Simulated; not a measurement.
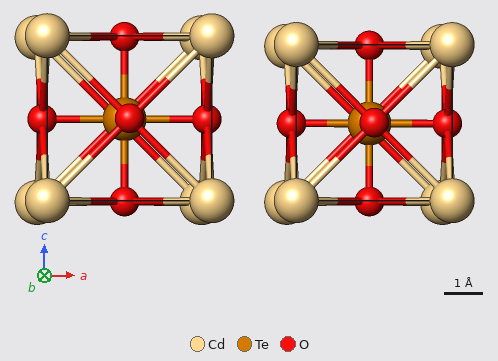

Two geometries of solid CdTeO3 (built on the KZnF3-221 type type), drawn at one scale. One is the start of a relaxation, the other its converged end. The picture is a ball-and-stick view of the cell of the calculation, seen from a free direction.

Theory: DFT, PBEsol, plane waves, PAW. Settings: plane-wave cutoff 420 eV; k-point mesh 6 × 6 × 6; occupations fermi dirac; smearing width 0.03 eV; no spin polarisation; cell and atoms relaxed; force threshold 0.01 eV/Å; at most 120 steps.

> Which geometry has the lower energy?

The right one is the relaxed one. The atoms keep their places relative to the cell (all moves are under 0.005 Å). The volume changes by −15.1 %, with a = b = c 4.358 → 4.126 Å (−5.3 %). Near-neighbour distances that change, for instance: Cd–O 3.082 → 2.918 Å, O–Te 2.179 → 2.063 Å. The space group stays Pm-3m (No. 221). After 4 accepted moves (6 points after the start) the energy has fallen by 136 meV per atom. All forces vanish by symmetry, so only the cell relaxes. Pressure: −15.09 GPa at the start and −0.01 GPa at the end. At 2 points the geometry stayed and the basis and grid were re-selected for the new cell (energy shift of 3.7 meV per atom at most each time). The run took 16 s on 2 threads of AMD EPYC (Zen 3) (shared host), peak memory 0.42 GiB.
